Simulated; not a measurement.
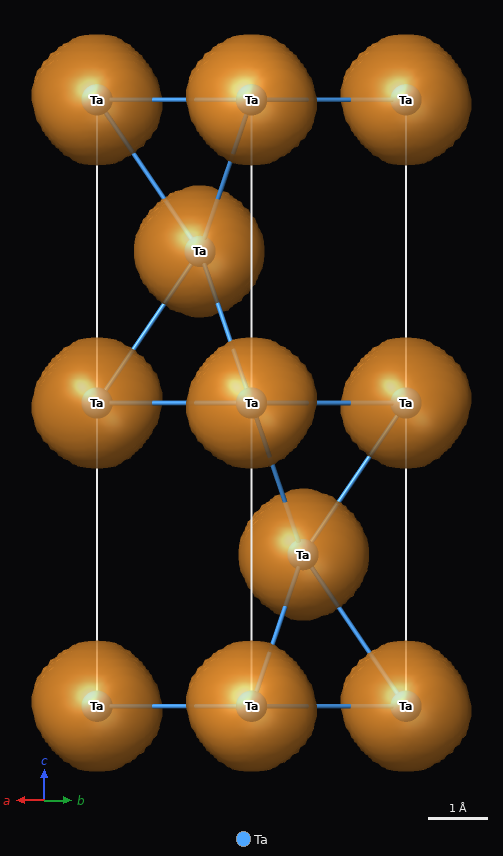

Figure. Ta. Isosurface of the valence pseudo-density at 0.4 e/Å³ (orange), seen along [110]. Sticks mark near contacts.

Space group P6₃/mmc; set up as Ta, dhcp; a generated structure, not necessarily the stable one; changed on purpose from its base cell (volume × 1.12); computed pressure about −18 GPa in this cell.

The calculation used DFT, r2SCAN, plane waves (500 eV) with PAW, scalar-relativistic.

Core electrons are frozen (PAW), and the valence fields are smoothed inside the atomic spheres.

Q: How is the density connected at this value?

A: At this value the density breaks into separate islands; it holds about 70 % of the electrons treated as valence (semicore included). It bridges none of the near contacts. It is pinched off along the shortest Ta–Ta (3.05 Å) and Ta–Ta (3.13 Å) contacts. On the grid the lowest density along these lines, outside the cores, is 0.25 e/Å³ (Ta–Ta, 3.05 Å) and 0.22 e/Å³ (Ta–Ta, 3.13 Å).

Run time: the r2SCAN equation of state behind this (4 atoms in its input) took 35 s on one thread of Intel Xeon Platinum 8259CL (Skylake/Cascade Lake). The host was shared, and the program was a development build.
